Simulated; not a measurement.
# Calculations on Te32Sn31Ge

**1. Relaxation**

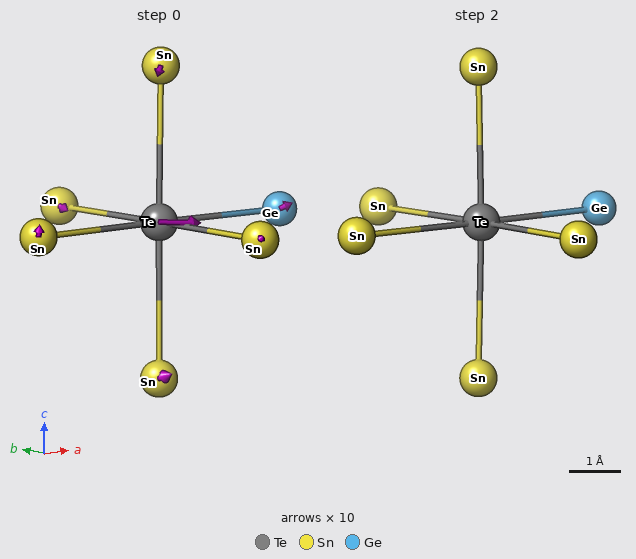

The structure of a defect cell of composition Te32Sn31Ge (cell charge +2) before (left) and after (right) a relaxation, at one scale. The purple arrows give the displacements, magnified 10 times.

The picture is a ball-and-stick view of the atoms within 4.2 Å of the atom that moves most (axes of the cell of the calculation), seen from a free direction.

Level of theory: DFT, PBEsol, PAW, plane waves. Settings: plane-wave cutoff 420 eV; k-point mesh 1 × 1 × 1; mesh shifted by (0.25, 0.25, 0.25); no spin polarisation; atoms relaxed in a fixed cell; force threshold 0.03 eV/Å; at most 80 steps.

**What changed between the two?**

The largest move is that of a Te atom, 0.095 Å roughly along [3 −1 0]. Largest moves by element: Te 0.095 Å, Sn 0.086 Å, Ge 0.030 Å. The cell stays as it was. Among the contacts that change: Sn–Te 3.139 → 3.229 Å, Ge–Te 3.121 → 3.055 Å, Sn–Te 3.151 → 3.134 Å. Among the angles between lasting bonds that change: Sn–Te–Sn 179.4° → 177.0°. The energy falls by 0.165 eV per cell of the calculation in 2 geometry steps. Largest force component: 0.34 eV/Å at the start, 0.021 eV/Å at the end.

Limits of the set-up: the cell is charged, on a uniform background, and energies carry no finite-size correction.

**2. Relaxation**

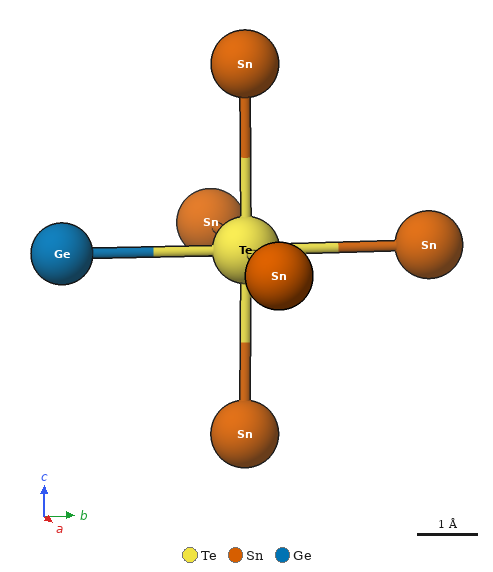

This is the input geometry for a relaxation of a defect cell of composition Te32Sn31Ge. A ball-and-stick model of the atoms within 4.2 Å of the atom that moves most (axes of the cell of the calculation), seen slightly off an axis.

All numbers below come from an electronic-structure code, DFT, PBEsol, PAW, plane waves.

Settings: plane-wave cutoff 420 eV; k-point mesh 1 × 1 × 1; mesh shifted by (0.25, 0.25, 0.25); no spin polarisation; atoms relaxed in a fixed cell; force threshold 0.03 eV/Å; at most 80 steps.

```
CELL_PARAMETERS angstrom
12.56900 0.00000 0.00000
0.00000 12.56900 0.00000
0.00000 0.00000 12.56900
ATOMIC_POSITIONS crystal
Te 0.25017 0.99967 0.99737
Te 0.24809 0.00298 0.49897
Te 0.25097 0.50078 0.00039
Te 0.24977 0.50185 0.50030
Te 0.74891 0.99637 0.00143
Te 0.74975 0.99857 0.49736
Te 0.74972 0.50134 0.99870
Te 0.74863 0.50275 0.49795
Te 0.00170 0.25055 0.00175
Te 0.00130 0.24732 0.50031
Te 0.00111 0.75336 0.00228
Te 0.00000 0.74851 0.49974
Te 0.50268 0.25270 0.99970
Te 0.49986 0.25029 0.50005
Te 0.49822 0.75101 0.00096
Te 0.50092 0.75121 0.49908
Te 0.00151 0.99852 0.24948
Te 0.99823 0.99757 0.75138
Te 0.99917 0.50204 0.24981
Te 0.00032 0.49846 0.74899
Te 0.50242 0.99797 0.25017
Te 0.50043 0.00129 0.75041
Te 0.49878 0.50011 0.25041
Te 0.49748 0.50305 0.74703
Te 0.25036 0.25156 0.24914
Te 0.25012 0.25209 0.75195
Te 0.25058 0.75015 0.25000
Te 0.24830 0.75163 0.74920
Te 0.75020 0.25132 0.24976
Te 0.75013 0.25035 0.74924
Te 0.74886 0.74976 0.25151
Te 0.75114 0.75062 0.74896
Sn 0.99806 0.99984 0.00259
Sn 0.99902 0.99987 0.50023
Sn 0.99936 0.50207 0.99950
Sn 0.00005 0.50050 0.49796
Sn 0.50202 0.00004 0.00174
Sn 0.49958 0.00021 0.49922
Sn 0.50030 0.50032 0.00112
Sn 0.24960 0.25152 0.00079
Sn 0.24995 0.25105 0.49799
Sn 0.24957 0.75183 0.99855
Sn 0.25101 0.75038 0.50031
Sn 0.75276 0.24918 0.99923
Sn 0.74823 0.24659 0.49806
Sn 0.75122 0.75147 0.99913
Sn 0.75003 0.74891 0.49992
Sn 0.25021 0.99968 0.24882
Sn 0.25006 0.99920 0.75132
Sn 0.25057 0.50270 0.24966
Sn 0.25186 0.49980 0.75099
Sn 0.74939 0.99838 0.24818
Sn 0.74811 0.99880 0.75163
Sn 0.75416 0.49832 0.24705
Sn 0.75108 0.50600 0.74916
Sn 0.00208 0.24854 0.24623
Sn 0.99962 0.24904 0.74879
Sn 0.00169 0.74843 0.24765
Sn 0.00113 0.75090 0.74930
Sn 0.49898 0.24931 0.25021
Sn 0.50120 0.24824 0.75146
Sn 0.50159 0.74928 0.25067
Sn 0.50010 0.74978 0.75066
Ge 0.49811 0.50109 0.50034
```

Q: Where does the relaxation end?

A: After 2 geometry steps the energy has fallen by 0.182 eV per cell of the calculation. Largest force component: 0.36 eV/Å at the start, 0.0076 eV/Å at the end. The largest moves, 0.10 Å, are those of Te4 and Te16. Te16 goes roughly along −b. Largest moves by element: Te 0.10 Å, Sn 0.07 Å, Ge 0.03 Å. The cell doesn't change. Among the contacts that change: Te16–Sn38 3.130 → 3.225 Å, Te16–Ge64 3.144 → 3.060 Å, Te16–Sn63 3.162 → 3.135 Å, Te16–Sn62 3.122 → 3.134 Å. Bond angles that change, for instance: Sn38–Te16–Sn47 90.8° → 88.6°, Sn43–Te16–Ge64 89.2° → 91.3°.

The end point in the same view:

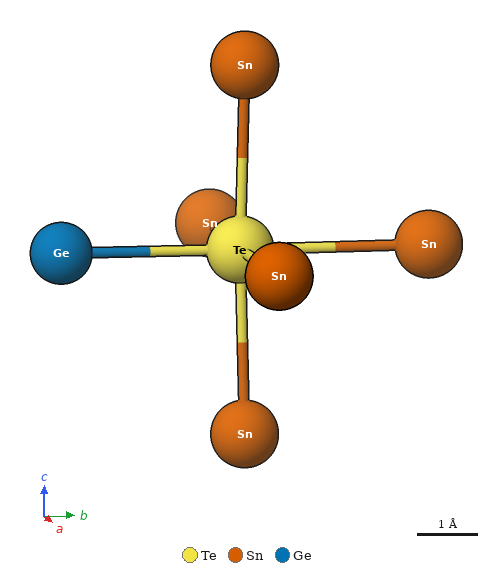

**3. Defect**

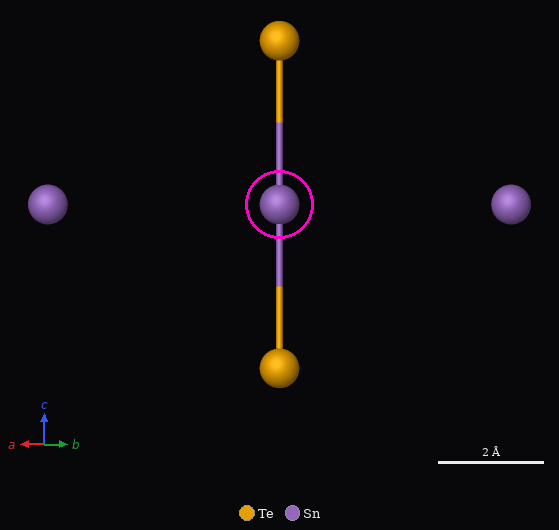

Perfect SnTe. A ball-and-stick model of the atoms within 5.4 Å of one point, in a slice 4.2 Å thick across the line of sight, seen along [110].

These are results of an electronic-structure code, DFT, PBEsol, PAW, plane waves, not measurements. Set-up: plane-wave cutoff 420 eV; k-point mesh 1 × 1 × 1; mesh shifted by (0.25, 0.25, 0.25); no spin polarisation. Fermi-Dirac smearing of 0.01 eV. The axes drawn are those of the host's conventional cell.

A tin atom is replaced by germanium at the ringed place, in charge state 0. The supercell has 64 sites, and the atoms are relaxed at the host's cell.

How do the neighbours respond?

Answer. In the host the Sn atom has 6 Te at 3.14 Å; the Ge atom ends with 6 Te at 3.03 to 3.08 Å. Of the host's atoms, a tellurium atom moves furthest from its site, by 0.09 Å.

The relaxed defect, seen from the same direction:

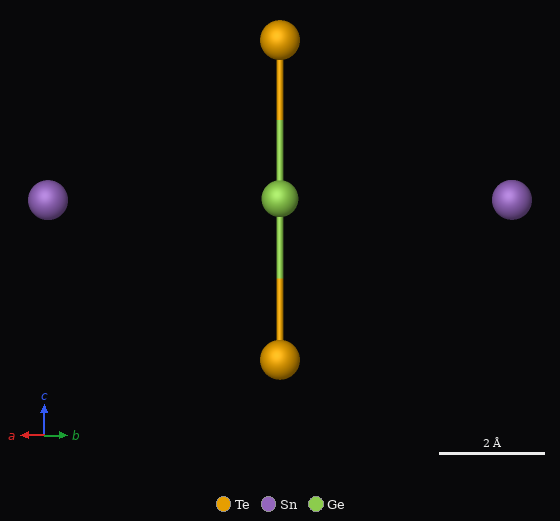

Cost: of two timed runs behind this (PBEsol relaxation; inputs of 64 atoms), the shorter needed 4.2 s of wall time and the longer 4.4 s, on one NVIDIA GB200 GPU, with 8 threads of Arm Neoverse V2. Launch command: `dft run in.yaml --threads 8 --pin off --max-ram 118750MiB --runs-dir r --events-out ev --progress --plain --backend cuda --devices 0, --max-vram 170GiB`. The machines were shared, and the program was a development build.
